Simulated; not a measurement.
**HfS2, 3 atoms: phonons on a GPU**

Aim: the vibrational frequencies of HfS2 in a cell of 3 atoms, and what it costs in time.

Method: DFT, PBE, PAW, task phonons, in a development build.

### 1 Starting point

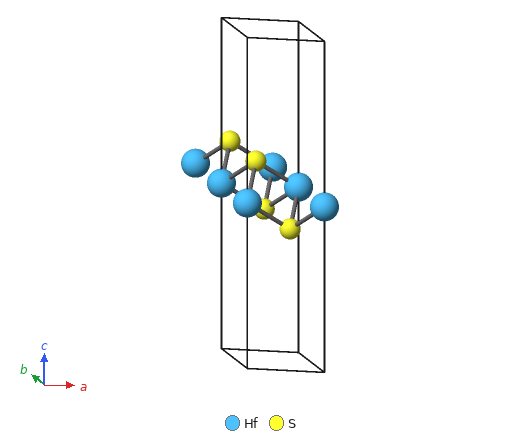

The starting structure, seen slightly off an axis (hafnium blue, sulfur yellow). 1×2×1 cells are drawn. Atoms on the faces are drawn again on the opposite ones.

As a file:

```xyz
3
Lattice="3.6514 0.0000 0.0000 -1.8257 3.1622 0.0000 0.0000 0.0000 16.0000" Properties=species:S:1:pos:R:3 pbc="T T T"
Hf    0.0000    0.0000    8.0000
S     0.0000    2.1082    9.4465
S     1.8257    1.0541    6.5535
```

### 2 The run

Input file input.yaml:

```yaml
crystal:
  lattice:
    - [3.651425887041, 0.0, -2.449863174518e-82]
    - [-1.82571294352, 3.162227578213, -2.839812765096e-83]
    - [-1.076862933854e-81, -7.658648334774e-82, 16.0]
  atoms:
    - { symbol: Hf, position: [9.516787367207e-36, 5.430701693931e-35, 0.5] }
    - { symbol: S, position: [0.3333333333333, 0.6666666666667, 0.5904061716897] }
    - { symbol: S, position: [0.6666666666667, 0.3333333333333, 0.4095938283103] }
kpoints:
  mp_grid: { grid: [12, 12, 1], shift: [0, 0, 0] }
hamiltonian:
  xc: pbe
  dispersion: none
  pseudopotentials: { kind: paw }
magnetization:
  spin_polarized: false
scf:
  occupations: { method: fixed }
phonons:
  method: fd
  qpath: { path: [[0, 0, 0], [0.5, 0, 0]], npoints: 24 }
  supercell: [4, 4, 1]
```

Launch:

```
$ dft run input.yaml --threads 16 --backend cuda --devices 1 --events-out ev
```

The run wrote its events to ev, one JSON record a line, each with the seconds since the start. This is an excerpt: events on set-up of hardware, phases and memory, routine notices, empty fields, the tables of k points, levels and occupations and some bookkeeping fields are left out, and numbers are rounded. The stream was stored slimmed: long arrays are kept only as their count, sum of squares and largest size, and of events that repeat many times not all were kept.

ev:

```text
{"event":"step_started","wall_s":0.001,"data":{"kind":"phonons"}}
{"event":"scf_started","wall_s":1.342,"data":{"index":0,"role":"production"}}
{"event":"scf_iter","wall_s":1.807,"data":{"iter":1,"output_side_evaluated":false,"harris_foulkes_ev":-280496.779116,"e_count_term_ev":0.0,"delta":4.257e-08,"dr2_ev":5.134e-11,"dr2_onsite_ev":1.062e-11,"dr2_onsite_gated":true,"ethr_ev":1e-12,"mixer_reset":false}}
{"event":"scf_iter","wall_s":2.282,"data":{"iter":2,"free_energy_ev":-280496.779116,"output_side_evaluated":true,"harris_foulkes_ev":-280496.779116,"e_count_term_ev":0.0,"abs_delta_harris_foulkes_plus_count_term_ev":5.821e-11,"delta":2.264e-08,"dr2_ev":9.77e-12,"dr2_onsite_ev":8.709e-13,"dr2_onsite_gated":true,"band_drift_ev":1.651e-06,"ethr_ev":1e-12,"mixer_reset":false}}
{"event":"scf_done","wall_s":2.282,"data":{"n_iterations":2,"n_hpsi":6745,"n_hpsi_bands":0,"free_energy_ev":-280496.779116,"lagrangian_ev":-280496.779116,"components":{"e_band":-9416.086524,"e_kinetic":9838.936729,"e_local":-425582.418836,"e_nonlocal":2078.554921,"e_hartree":206102.761889,"e_xc":-7094.779294,"e_vxc":-6702.315042,"e_exx":0.0,"e_hubbard":0.0,"e_vhub":0.0,"e_paw":-142633.429058,"e_vpaw":-1254.36952,"e_augmentation_tail":0.001268,"e_vtau":0.0,"e_constraint_dc":0.0,"e_ewald":76793.593265,"e_disp":0.0,"e_smearing":0.0,"e_veff_alias":2.095e-09,"e_penalty":0.0},"n_electrons":608.0,"magnetization_mub":0.0,"absolute_magnetization_mub":0.0,"n_hpsi_unsolved_levels":438,"missing_band_search":"none_missing","greatest_one_centre_occupation":{"electrons":0.998732,"limit":2.0,"site":45,"element":"Hf","l":0},"fermi_energy_ev":-1.059335,"post_processed":false,"stopped_at_budget":false,"ns_held":false,"mixing_algorithm":"MSR1","scf_correction_max_component_ev_ang":1.23e-07,"dielectric_reading":{"verdict":"not_negative","readings":[{"re":1.014177,"abs_im":0.0,"n_memories":6},{"re":0.951099,"abs_im":0.0,"n_memories":7},{"re":0.947865,"abs_im":0.0,"n_memories":7},{"re":0.943729,"abs_im":0.0,"n_memories":7}],"read_at":"this_close"}}}
{"event":"phonons/member_finished","wall_s":2.303,"data":{"member":0,"n_members":3,"order":2,"forces_ev_per_ang":{"n":144,"squares":9.37e-05,"largest":0.001711},"lagrangian_ev":-280496.779116,"supercell_site_masses_amu":[178.486,32.06,32.06,178.486,32.06,32.06,178.486,32.06,32.06,178.486,32.06,32.06,178.486,32.06,32.06,178.486,32.06,32.06,178.486,32.06,32.06,178.486,32.06,32.06,178.486,32.06,32.06,178.486,32.06,32.06,178.486,32.06,32.06,178.486,32.06,32.06,178.486,32.06,32.06,178.486,32.06,32.06,178.486,32.06,32.06,178.486,32.06,32.06]}}
{"event":"phonons/member","wall_s":7.740,"data":{"member":1,"n_members":3,"order":2,"displacements":[{"site":0,"u_ang":[0.0,0.002041,0.001443]}]}}
{"event":"density_extrapolation","wall_s":7.740,"data":{"scheme":"follow_atoms","carried_as":"the_charge_alone","delta_rho_rms_e_ang3":0.02096,"sad_shift_rms_e_ang3":0.002333,"n_densities":0,"n_orbital_sets":0}}
{"event":"scf_started","wall_s":7.740,"data":{"index":1,"role":"production"}}
[... left out: 10 scf_iter ...]
{"event":"scf_done","wall_s":7.743,"data":{"n_iterations":10,"n_hpsi":28787,"n_hpsi_bands":0,"free_energy_ev":-280496.779082,"lagrangian_ev":-280496.779082,"components":{"e_band":-9416.086351,"e_kinetic":9838.936936,"e_local":-425582.42112,"e_nonlocal":2078.555025,"e_hartree":206102.763124,"e_xc":-7094.779345,"e_vxc":-6702.315109,"e_exx":0.0,"e_hubbard":0.0,"e_vhub":0.0,"e_paw":-142633.4292,"e_vpaw":-1254.369622,"e_augmentation_tail":0.001268,"e_vtau":0.0,"e_constraint_dc":0.0,"e_ewald":76793.59423,"e_disp":0.0,"e_smearing":0.0,"e_veff_alias":-3.492e-10,"e_penalty":0.0},"n_electrons":608.0,"magnetization_mub":0.0,"absolute_magnetization_mub":0.0,"n_hpsi_unsolved_levels":444,"missing_band_search":"none_missing","greatest_one_centre_occupation":{"electrons":0.998732,"limit":2.0,"site":45,"element":"Hf","l":0},"fermi_energy_ev":-1.059334,"post_processed":false,"stopped_at_budget":false,"ns_held":false,"mixing_algorithm":"MSR1","scf_correction_max_component_ev_ang":1.097e-05,"dielectric_reading":{"verdict":"not_negative","readings":[{"re":1.183305,"abs_im":0.0,"n_memories":3},{"re":1.097684,"abs_im":0.0,"n_memories":4},{"re":1.044917,"abs_im":0.0,"n_memories":5},{"re":1.009242,"abs_im":0.0,"n_memories":6}],"read_at":"this_close"}}}
{"event":"phonons/member_finished","wall_s":7.743,"data":{"member":1,"n_members":3,"order":2,"displacements":[{"site":0,"u_ang":[0.0,0.002041,0.001443]}],"forces_ev_per_ang":{"n":144,"squares":0.0013,"largest":0.02434},"lagrangian_ev":-280496.779082}}
{"event":"phonons/member","wall_s":10.428,"data":{"member":2,"n_members":3,"order":2,"displacements":[{"site":1,"u_ang":[0.0,0.002041,0.001443]}]}}
{"event":"density_extrapolation","wall_s":10.428,"data":{"scheme":"follow_atoms","carried_as":"the_charge_alone","delta_rho_rms_e_ang3":0.02096,"sad_shift_rms_e_ang3":0.000112,"n_densities":0,"n_orbital_sets":0}}
{"event":"scf_started","wall_s":10.428,"data":{"index":2,"role":"production"}}
[... left out: 9 scf_iter ...]
{"event":"scf_done","wall_s":10.430,"data":{"n_iterations":9,"n_hpsi":28370,"n_hpsi_bands":0,"free_energy_ev":-280496.779094,"lagrangian_ev":-280496.779094,"components":{"e_band":-9416.101316,"e_kinetic":9838.904082,"e_local":-425579.465936,"e_nonlocal":2078.551624,"e_hartree":206101.28279,"e_xc":-7094.767673,"e_vxc":-6702.299725,"e_exx":0.0,"e_hubbard":0.0,"e_vhub":0.0,"e_paw":-142633.423401,"e_vpaw":-1254.358241,"e_augmentation_tail":0.001268,"e_vtau":0.0,"e_constraint_dc":0.0,"e_ewald":76792.138152,"e_disp":0.0,"e_smearing":0.0,"e_veff_alias":6.985e-10,"e_penalty":0.0},"n_electrons":608.0,"magnetization_mub":0.0,"absolute_magnetization_mub":0.0,"n_hpsi_unsolved_levels":460,"missing_band_search":"none_missing","greatest_one_centre_occupation":{"electrons":0.998732,"limit":2.0,"site":0,"element":"Hf","l":0},"fermi_energy_ev":-1.05927,"post_processed":false,"stopped_at_budget":false,"ns_held":false,"mixing_algorithm":"MSR1","scf_correction_max_component_ev_ang":4.871e-06,"dielectric_reading":{"verdict":"not_negative","readings":[{"re":1.275961,"abs_im":0.0,"n_memories":3},{"re":1.119215,"abs_im":0.0,"n_memories":4},{"re":1.059842,"abs_im":0.0,"n_memories":5},{"re":1.019537,"abs_im":0.0,"n_memories":6}],"read_at":"this_close"}}}
{"event":"phonons/member_finished","wall_s":10.430,"data":{"member":2,"n_members":3,"order":2,"displacements":[{"site":1,"u_ang":[0.0,0.002041,0.001443]}],"forces_ev_per_ang":{"n":144,"squares":0.0005573,"largest":0.0146},"lagrangian_ev":-280496.779094}}
{"event":"phonons/member","wall_s":10.431,"data":{"member":3,"n_members":3,"order":2,"displacements":[{"site":1,"u_ang":[0.0,-0.002041,-0.001443]}]}}
{"event":"density_extrapolation","wall_s":10.431,"data":{"scheme":"first_order","alpha":-2.0,"delta_rho_rms_e_ang3":0.02096,"sad_shift_rms_e_ang3":0.0002241,"n_densities":0,"n_orbital_sets":0}}
{"event":"scf_started","wall_s":10.431,"data":{"index":3,"role":"production"}}
{"event":"scf_iter","wall_s":10.431,"data":{"iter":1,"output_side_evaluated":false,"harris_foulkes_ev":-280496.778829,"e_count_term_ev":0.0,"delta":5.36e-07,"dr2_ev":2.716e-09,"dr2_onsite_ev":4.088e-10,"dr2_onsite_gated":true,"ethr_ev":1e-12,"mixer_reset":false}}
{"event":"scf_iter","wall_s":10.431,"data":{"iter":2,"output_side_evaluated":false,"harris_foulkes_ev":-280496.779089,"e_count_term_ev":0.0,"abs_delta_harris_foulkes_plus_count_term_ev":0.0002604,"delta":2.611e-07,"dr2_ev":6.745e-10,"dr2_onsite_ev":1.375e-10,"dr2_onsite_gated":true,"band_drift_ev":2.243e-05,"ethr_ev":1e-12,"mixer_reset":false}}
{"event":"scf_iter","wall_s":10.432,"data":{"iter":3,"output_side_evaluated":false,"harris_foulkes_ev":-280496.779089,"e_count_term_ev":0.0,"abs_delta_harris_foulkes_plus_count_term_ev":1.164e-10,"delta":1.751e-07,"dr2_ev":2.795e-10,"dr2_onsite_ev":5.071e-11,"dr2_onsite_gated":true,"band_drift_ev":7.479e-06,"ethr_ev":1e-12,"mixer_reset":false,"period2_ratio":0.78709}}
{"event":"scf_iter","wall_s":10.432,"data":{"iter":4,"output_side_evaluated":false,"harris_foulkes_ev":-280496.779089,"e_count_term_ev":0.0,"abs_delta_harris_foulkes_plus_count_term_ev":1.746e-10,"delta":5.946e-08,"dr2_ev":5.285e-11,"dr2_onsite_ev":2.575e-11,"dr2_onsite_gated":true,"band_drift_ev":6.792e-06,"ethr_ev":1e-12,"mixer_reset":false,"period2_ratio":1.879734}}
{"event":"scf_iter","wall_s":10.432,"data":{"iter":5,"free_energy_ev":-280496.779089,"output_side_evaluated":true,"harris_foulkes_ev":-280496.779089,"e_count_term_ev":0.0,"abs_delta_harris_foulkes_plus_count_term_ev":4.075e-10,"delta":1.134e-08,"dr2_ev":4.391e-12,"dr2_onsite_ev":4.837e-13,"dr2_onsite_gated":true,"band_drift_ev":8.84e-06,"ethr_ev":1e-12,"mixer_reset":false}}
{"event":"scf_done","wall_s":10.432,"data":{"n_iterations":5,"n_hpsi":20977,"n_hpsi_bands":0,"free_energy_ev":-280496.779089,"lagrangian_ev":-280496.779089,"components":{"e_band":-9416.071784,"e_kinetic":9838.969571,"e_local":-425585.37264,"e_nonlocal":2078.558409,"e_hartree":206104.241372,"e_xc":-7094.790959,"e_vxc":-6702.330418,"e_exx":0.0,"e_hubbard":0.0,"e_vhub":0.0,"e_paw":-142633.434948,"e_vpaw":-1254.380874,"e_augmentation_tail":0.001268,"e_vtau":0.0,"e_constraint_dc":0.0,"e_ewald":76795.048839,"e_disp":0.0,"e_smearing":0.0,"e_veff_alias":3.434e-09,"e_penalty":0.0},"n_electrons":608.0,"magnetization_mub":0.0,"absolute_magnetization_mub":0.0,"n_hpsi_unsolved_levels":460,"missing_band_search":"none_missing","greatest_one_centre_occupation":{"electrons":0.998732,"limit":2.0,"site":18,"element":"Hf","l":0},"fermi_energy_ev":-1.059341,"post_processed":false,"stopped_at_budget":false,"ns_held":false,"mixing_algorithm":"MSR1","scf_correction_max_component_ev_ang":6.363e-06,"dielectric_reading":{"why":"too_few_readings"}}}
{"event":"phonons/member_finished","wall_s":10.432,"data":{"member":3,"n_members":3,"order":2,"displacements":[{"site":1,"u_ang":[0.0,-0.002041,-0.001443]}],"forces_ev_per_ang":{"n":144,"squares":0.0006815,"largest":0.01475},"lagrangian_ev":-280496.779089}}
{"event":"phonons/summary","wall_s":10.481,"data":{"n_members":3,"site_masses_amu":[178.486,32.06,32.06],"asr_residual_pre_ev_ang2":0.0005565,"asr_row_sums_pre_ev_ang2":{"n":432,"squares":1.19e-05,"largest":0.0005565},"asr_residual_post_ev_ang2":0.0,"symmetrization_residual_ev_ang2":7.083e-05,"gamma_omega_inv_cm":[-4.95e-06,6.878e-07,5.491e-06,142.122197,142.122197,250.067753,250.067753,310.952279,314.233356],"harmonic_sums":{"interpolated_qmesh":[4,4,1],"temperatures_k":{"n":101,"squares":33835000.0,"largest":1000.0},"vibrational_free_energy_ev":{"n":101,"squares":23.77139,"largest":1.048684},"zero_point_energy_ev":0.111873,"rigid_motions_known_by":"geometry","modes_at_gamma":[{"omega_inv_cm":0.0,"rigid_motion":"yes","in_the_sums":false},{"omega_inv_cm":0.0,"rigid_motion":"yes","in_the_sums":false},{"omega_inv_cm":0.0,"rigid_motion":"yes","in_the_sums":false},{"omega_inv_cm":142.122197,"rigid_motion":"no","in_the_sums":true},{"omega_inv_cm":142.122197,"rigid_motion":"no","in_the_sums":true},{"omega_inv_cm":250.067753,"rigid_motion":"no","in_the_sums":true},{"omega_inv_cm":250.067753,"rigid_motion":"no","in_the_sums":true},{"omega_inv_cm":310.952279,"rigid_motion":"no","in_the_sums":true},{"omega_inv_cm":314.233356,"rigid_motion":"no","in_the_sums":true}]},"symmetry_images":{"asked":"auto","taken":"strict","settled_by":"no_image_strict_refuses","force_asymmetry_not_read_because":"no_such_operation"}}}
{"event":"finished","wall_s":10.485,"data":{"n_iterations":2,"converged":true,"free_energy_ev":-280496.779116,"memory":{"peak_rss_gib":5.025513},"forces_ev_ang":[[0.0,0.0,0.0],[0.0,0.0,0.001711],[0.0,0.0,-0.001711],[0.0,0.0,0.0],[0.0,0.0,0.001711],[0.0,0.0,-0.001711],[0.0,0.0,0.0],[0.0,0.0,0.001711],[0.0,0.0,-0.001711],[0.0,0.0,0.0],[0.0,0.0,0.001711],[0.0,0.0,-0.001711],[0.0,0.0,0.0],[0.0,0.0,0.001711],[0.0,0.0,-0.001711],[0.0,0.0,0.0],[0.0,0.0,0.001711],[0.0,0.0,-0.001711],[0.0,0.0,0.0],[0.0,0.0,0.001711],[0.0,0.0,-0.001711],[0.0,0.0,0.0],[0.0,0.0,0.001711],[0.0,0.0,-0.001711],[0.0,0.0,0.0],[0.0,0.0,0.001711],[0.0,0.0,-0.001711],[0.0,0.0,0.0],[0.0,0.0,0.001711],[0.0,0.0,-0.001711],[0.0,0.0,0.0],[0.0,0.0,0.001711],[0.0,0.0,-0.001711],[0.0,0.0,0.0],[0.0,0.0,0.001711],[0.0,0.0,-0.001711],[0.0,0.0,0.0],[0.0,0.0,0.001711],[0.0,0.0,-0.001711],[0.0,0.0,0.0],[0.0,0.0,0.001711],[0.0,0.0,-0.001711],[0.0,0.0,0.0],[0.0,0.0,0.001711],[0.0,0.0,-0.001711],[0.0,0.0,0.0],[0.0,0.0,0.001711],[0.0,0.0,-0.001711]]}}
{"event":"device_alloc_peak","wall_s":10.557,"data":{"alloc_peak_gib":[41.522927]}}
{"event":"step_finished","wall_s":10.558,"data":{"kind":"phonons"}}
```

It took 11 s on 1 × NVIDIA GB300 with 16 threads of Arm Neoverse V2 (Grace), shared host; peak host memory 5 GiB. GPU memory at its peak: 42 GiB.

### 3 Derived from the events

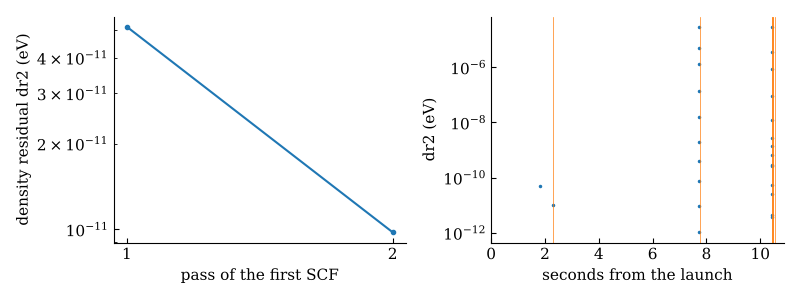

Density residual in the first SCF (left) and of all passes against time (right; orange lines mark finished steps).

Time by stage:

```csv
stage,seconds,share (%)
start-up,1.3,13
first SCF,0.94,9
all after it,8.3,78
```

The modes, cm⁻¹, imaginary ones as negative numbers:

- q = (0.000, 0.000, 0.000): 0, 0, 0, 142, 142, 250, 250, 311, 314

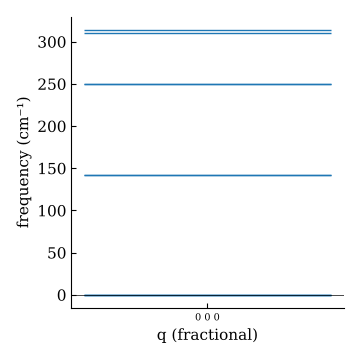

Phonon frequencies at each wave vector; imaginary modes in red.

### 4 Results

| quantity | value |
| --- | --- |
| time per pass of the first SCF | 0.47 s |
| electrons solved for (cell of the last SCF) | 608 |
| SCF passes in all | 26 |
| largest force | 0.002 eV/Å |
| highest frequency at Γ | 314 cm⁻¹ |
| imaginary modes (beyond 5i cm⁻¹) | 0 |
| wall time | 11 s (1 × NVIDIA GB300 with 16 threads of Arm Neoverse V2 (Grace), shared host) |

What this shows: Of the time up to the last event, 78 % went to the work after the first SCF. No mode at Γ, the wave vector listed, is imaginary; the highest lies at 314 cm⁻¹.
